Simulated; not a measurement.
Band-structure calculation, with input and output: SrO

The run: band-structure calculation of SrO (I4/mmm, 2 atoms in the cell). Method and program: DFT, r2SCAN, plane waves, PAW, no spin polarisation.

The structure was built on a prototype by a generator. The geometry comes from this level: r2SCAN (a point of a series of strains). It belongs to a series of runs on one base structure; here: uniaxial_z strain -5.2%.

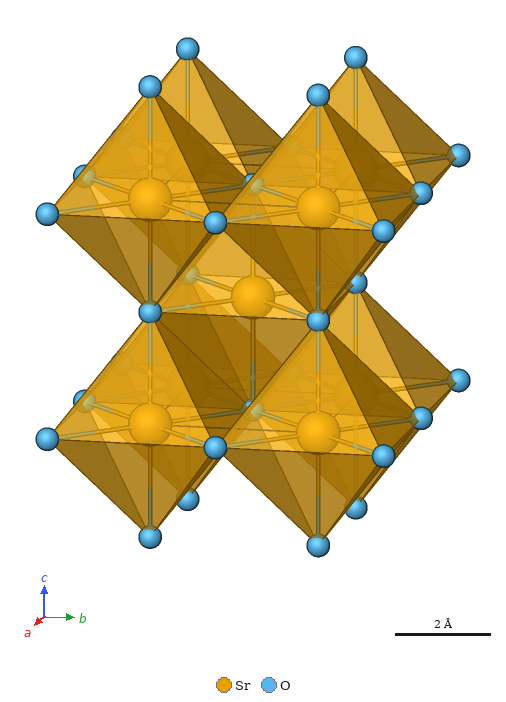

The structure (polyhedral view of the cell 2 times as large as that of the calculation, set on its symmetry axes, seen slightly off an axis; polyhedra are completed across the faces of the cell).

## Results in brief

```tsv
quantity	value
outcome	converged
space group (tolerance 0.01 Å)	I4/mmm (139)
electrons treated	16
free energy	−4126.9878 eV
Fermi energy	8.258 eV
gap on the k-point mesh	3.46 eV
pressure	6.41 GPa
largest force (length of the vector)	under 0.001 eV/Å
hardware	4 threads of Arm Neoverse N1, 98 GiB of memory available, shared host
wall time	2.6 s (CPU time 8.3 s)
peak memory	0.38 GiB
```

## Input file
```yaml
crystal:
  lattice:
    - [0.0, 2.5798923266, 2.4449639579]
    - [2.5798923266, 0.0, 2.4449639579]
    - [2.5798923266, 2.5798923266, 0.0]
  atoms:
    - { symbol: Sr, position: [0.0, 0.0, 0.0] }
    - { symbol: O, position: [0.5, 0.5, 0.5] }
kpoints:
  mp_grid: { grid: [8, 8, 8] }
  band_path:
    path:
      - [0.0, 0.0, 0.0]
      - [0.5, 0.0, 0.5]
      - [0.625, 0.25, 0.625]
      - [0.375, 0.375, 0.75]
      - [0.5, 0.5, 0.5]
      - [0.5, 0.25, 0.75]
      - [0.5, 0.5, 0.0]
    npoints: 1
hamiltonian:
  xc: r2scan
scf:
  occupations: { method: fixed }
  n_extra_bands: 4
output:
  forces: true
  stress: true
  eigenvalues: true
```

Launch command:
```bash
dft run input.yaml --threads 4 --pin off --max-ram 3686MiB --backend cpu --events-out ev --progress --plain --runs-dir out
```

## The program's output
```
scf.n_extra_bands = 4 over 8 filled bands (N_el = 16.0): the run solves 12 bands
Engine: dft, aarch64-unknown-linux-gnu
Pseudopotentials: kind: paw
Pseudopotential: Sr, paw, valence charge 10, recommended cutoff 500 eV (meta_gga), Sr.paw
Pseudopotential: O, paw, valence charge 6, recommended cutoff 500 eV (meta_gga), O.paw
Functional definition: r2SCAN
  parameter k0 = 0.174
  parameter k1 = 0.065
  parameter a1 = 4.9479
  exchange = r2scan_x(k0 = k0, k1 = k1, a1 = a1)
  correlation = r2scan_c
Crystal: 2 atoms, lattice volume = 32.547 Å³
Basis set: ecut = 500 eV, 829 PW (Γ), exchange–correlation on 108×108×108 points (64 copies of the dense FFT grid, shifted against one another)
Bands: 12, of which v1, the nominal top of the filled ones, is band 8 counted from 1 (7 counted from 0)
Symmetry: 16 space group operations
Space group: I4/mmm (ITA 139), of the structure as read, at distance tolerance 3.2e-5 Å
k-points: 59 of 512
Non-local potential: Sr, projectors of the file, l = 0: 3, l = 1: 2, l = 2: 2
Non-local potential: O, projectors of the file, l = 0: 2, l = 1: 2, l = 2: 1
PAW form: soft (Blöchl's): semilocal exchange-correlation on the pseudo side does not see the compensation charge
PAW frozen core: Sr, regenerated for the run's functional (the file was generated under x = pbe(κ = 0.804, μ = 0.2195149727645171), c = pbe(β = 0.06672455060314922))
PAW frozen core: O, regenerated for the run's functional (the file was generated under x = pbe(κ = 0.804, μ = 0.2195149727645171), c = pbe(β = 0.06672455060314922))
PAW one-centre angular grid: Sr, 302 points (default); XC on 160 Gauss nodes
PAW one-centre angular grid: O, 302 points (default); XC on 160 Gauss nodes
Initial density: superposition of atomic densities (neutral atoms: chi_scale 0, normalization atom), corrected by the library's trained network
Initial wavefunctions: pseudopotential atomic-orbital guess
Functional: x = r2scan, c = r2scan; τ floored in thin density (d = 2e-4 eV/Å³)
SCF iter   1: F=—  HF=-4126.898840 eV  |F-HF|=—  |Δ(HF+E_count)|=         —  Δρ=8.33e-3  dr2=2.92e-2  dr2_τ=6.42e-2  ethr=1.77e-3  ⟨swp⟩=6.0  Hψ=4616  notcnv=0  defer=106
preconditioner: auto → none  [insulator: Δε(μ)=3.685 eV  Ē_g=17.439 eV  n_scr=8 (ndim 8)  ℏωp=24.4 eV  f_vac=0.000  ε∞_Penn≈3.0]
SCF iter   2: F=—  HF=-4126.990066 eV  |F-HF|=—  |Δ(HF+E_count)|=   9.12e-2  Δρ=8.05e-3  dr2=1.13e-2  dr2_τ=3.06e-3  ethr=1.83e-4  ⟨swp⟩=2.7  Hψ=1767  notcnv=0  defer=112
SCF iter   3: F=—  HF=-4126.987789 eV  |F-HF|=—  |Δ(HF+E_count)|=   2.28e-3  Δρ=2.40e-3  dr2=9.49e-4  dr2_τ=1.07e-4  ethr=7.09e-5  ⟨swp⟩=2.0  Hψ=999  notcnv=0  defer=114
SCF iter   4: F=—  HF=-4126.987784 eV  |F-HF|=—  |Δ(HF+E_count)|=   4.91e-6  Δρ=5.61e-4  dr2=8.89e-5  dr2_τ=9.89e-6  ethr=5.93e-6  ⟨swp⟩=2.5  Hψ=1094  notcnv=0  defer=117
SCF iter   5: F=—  HF=-4126.987776 eV  |F-HF|=—  |Δ(HF+E_count)|=   7.57e-6  Δρ=1.27e-4  dr2=4.80e-6  dr2_τ=2.73e-7  ethr=5.55e-7  ⟨swp⟩=2.1  Hψ=922  notcnv=0  defer=96
SCF iter   6: F=—  HF=-4126.987776 eV  |F-HF|=—  |Δ(HF+E_count)|=   5.63e-7  Δρ=2.52e-5  dr2=2.11e-7  dr2_τ=2.50e-8  ethr=3.00e-8  ⟨swp⟩=2.3  Hψ=971  notcnv=0  defer=103
SCF iter   7: F=-4126.987776 eV  HF=-4126.987776 eV  |F-HF|=1.74e-8  |Δ(HF+E_count)|=   3.49e-9  Δρ=8.37e-6  dr2=2.31e-8  dr2_τ=8.00e-10  ethr=6.25e-10  ⟨swp⟩=9.1  Hψ=4437  notcnv=0
SCF 1 converged in 7 iterations: F = -4126.987776 eV  dr2 = 2.31e-8
  greatest PAW one-centre occupation: 0.989 electrons in one spin orbital (limit 2), on the Sr atom at site 0 (counted from 0), in its partial waves of l = 0
```

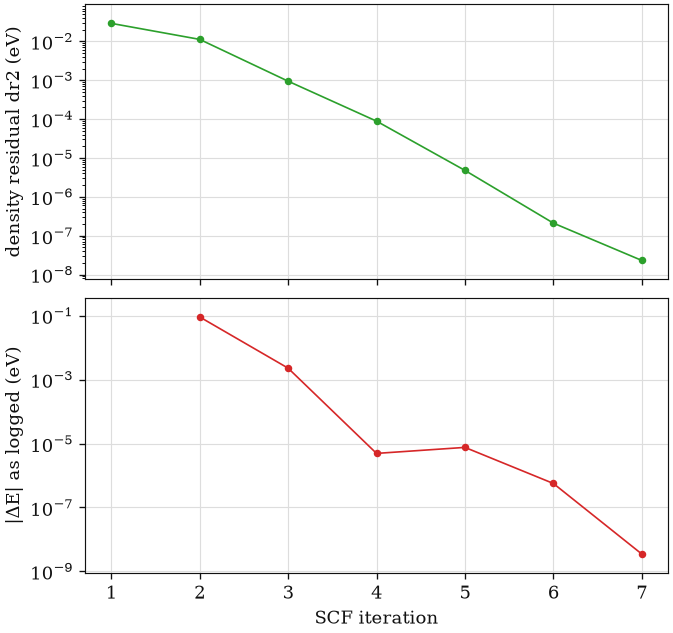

Convergence of the self-consistent field: density residual dr2 and size of the energy change against the SCF iteration. The residual falls at every step.

```
NSCF: frozen V_eff on 7 k-points
SCF converged after 7 iterations
Free energy (F): -4126.987776 eV
Harris-Foulkes:  -4126.987776 eV  (|F-HF|=1.74e-8)
Internal energy: -4126.987776 eV  (E = F + TS)
E sigma→0 (E₀):  -4126.987776 eV
Fermi energy:    8.258226 eV
--- Per-component energies (eV) ---
  E_band       = -60.568166
  E_kinetic    = 426.626905
  E_local      = -846.429115  (includes V_loc(G=0)·N_el)
  E_nonlocal   = 249.205296
  E_hartree    = 229.678609
  E_xc         = -239.880556
  E_vxc        = -287.568740  (∫ρ·V_xc dr)
  E_paw        = -2875.398671  (= ΣΔE_a)
  E_vpaw       = -78.190064  (= ΣTr[D̂ρ^β])
  E_aug_tail   = 0.001060  (compensation charges beyond the density's cutoff)
  E_vtau       = 16.431861  (kinetic-family band-sum trace: ∫τ·v_τ [+ j·A + Jᵃ·Aᵃ] dr)
  E_ewald      = -1070.613327
  E_core_change = -0.177977  (= ΣΔE_core)
  E_smearing   = -0.000000  (= −TS)
  E_closure    = 0.000000  (closes the sum)
  Σ components = -4126.987776   (vs F -4126.987776, Δ=0.00e0)
--- Forces (eV/Å), atoms counted from 1 ---
  atom   1  Sr    -0.00000000     0.00000000    -0.00000000
  atom   2  O      0.00000000     0.00000000    -0.00000000
  max |Σ_I F_I| component: 2.45e-29 eV/Å
--- Stress (GPa, compression-positive) ---
        2.882014       0.000000       0.000000
        0.000000       2.882014       0.000000
        0.000000      -0.000000      13.462217
  P = ⅓ Tr σ = 6.4087 GPa (64.087 kbar)
--- Band table (eV; the first three rows and the last of 59) ---
  k-point 0: bands = ["-25.0778", "-7.9711", "-6.0589", "-6.0589", "-6.0412", "8.0161", "8.0161", "8.2582", "13.0098", "14.9158", "14.9158", "15.3260"]
  k-point 1: bands = ["-25.0530", "-8.2650", "-6.0793", "-6.0586", "-5.8093", "7.6351", "7.8230", "7.9841", "13.7017", "14.8481", "15.2615", "15.5174"]
  k-point 2: bands = ["-24.9923", "-8.8107", "-6.1280", "-6.0766", "-5.3944", "6.8321", "7.4043", "7.4767", "14.8047", "15.2644", "16.1990", "16.3298"]
  k-point 58: bands = ["-24.8350", "-8.0099", "-7.1323", "-6.5449", "-6.5449", "7.9781", "7.9781", "8.0485", "11.7193", "17.0677", "19.3891", "19.6334"]
```

## File bands.tsv
```
# k_distance	band_0	band_1	band_2	band_3	band_4	band_5	band_6	band_7	band_8	band_9	band_10	band_11
# fermi_ev = 8.258226
# lock_threshold_ev = 1e-6
# [0, 0, 0] at k_distance = 0.000000
# [0.5, 0, 0.5] at k_distance = 1.217722
# [0.625, 0.25, 0.625] at k_distance = 1.660291
# [0.375, 0.375, 0.75] at k_distance = 2.413006
# [0.5, 0.5, 0.5] at k_distance = 3.186384
# [0.5, 0.25, 0.75] at k_distance = 4.071522
# [0.5, 0.5, 0] at k_distance = 5.943577
# levels_relative_to = fermi_ev
# free_energy_ev = -4126.987776
# largest_residual_norms_ev = 3.313e-4 1.751e-3 1.065e-3 1.358e-3 1.459e-3 1.882e-3 2.424e-3 1.213e-3 1.366e-3 1.559e-3 1.803e-3 2.929e-3
0.000000	-33.336028	-16.229295	-14.317109	-14.317109	-14.299407	-0.242153	-0.242153	0.000000	4.751540	6.657569	6.657569	7.067778
1.217722	-33.125952	-16.246078	-15.414334	-14.742207	-14.647665	-0.590176	-0.306739	-0.006325	3.698971	8.689498	11.209748	11.240211
1.660291	-33.123310	-16.933724	-15.227876	-14.577226	-13.997960	-1.101390	-0.718085	-0.663544	5.344784	8.579230	9.614534	11.065760
2.413006	-33.104844	-16.796023	-15.214962	-14.685253	-14.255181	-1.091358	-0.744070	-0.262323	5.013596	8.557561	9.827262	10.867967
3.186384	-33.162873	-17.670411	-14.453559	-14.360147	-13.234967	-2.341740	-1.377600	-1.362558	7.174760	9.208924	9.629553	9.706060
4.071522	-33.107708	-16.741283	-15.118304	-15.077749	-13.999759	-1.287391	-0.598744	-0.246293	6.303109	6.497410	9.735332	12.153654
5.943577	-33.093226	-16.268164	-15.390517	-14.803130	-14.803130	-0.280152	-0.280152	-0.209751	3.461046	8.809502	11.130918	11.375219
```

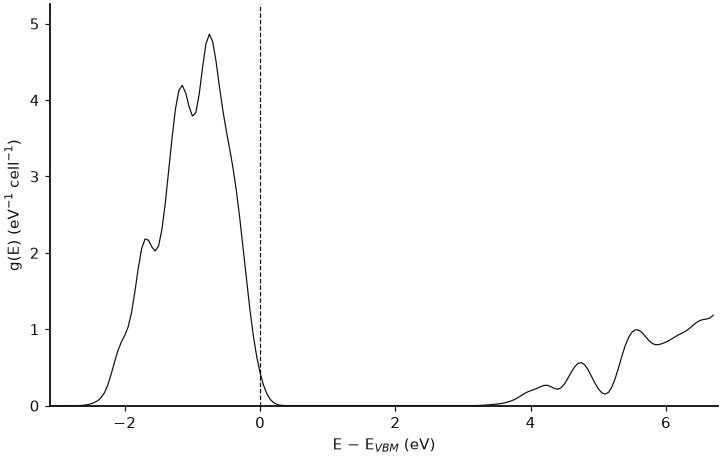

Density of states (the curve is built from the levels of the k mesh with Gaussians 0.3 eV wide, which also blur the band edges), with energies from the valence-band top. There is a gap of 3.46 eV on the k-point mesh. Small ripples come from the finite k-point mesh.
